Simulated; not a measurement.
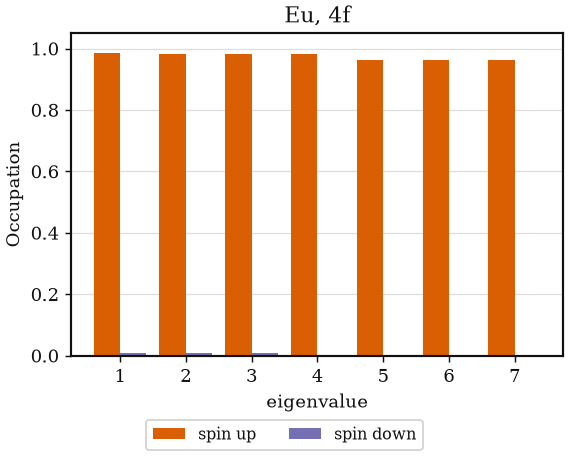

Eigenvalues of the local occupation matrix of the f shell (Löwdin-orthogonalised atomic projectors).

Calculation on EuS, space group Fm-3m (No. 225), 2 atoms in the cell.

Computed with an electronic-structure code: DFT PBE, scalar-relativistic, plane waves, PAW, spin-polarised, 10×10×10 k mesh, 420 eV cutoff.

### What configuration do these occupations show?

Counting eigenvalues over 0.6 as filled, Eu has 7 filled f states (f⁷), 7 up and 0 down; the eigenvalues sum to 6.8.

The run may have settled in a state above the lowest, so this need not be the ground state. Spin-orbit coupling is left out, which matters for Eu. Open shells can settle in several states, and this one need not be the lowest.

Timing: the PBE cell relaxation behind this (2 atoms in its input) took 4.7 s of wall time on 8 threads of Arm Neoverse V2, with a peak memory of 0.44 GiB. The host was shared, and the program was a development build.
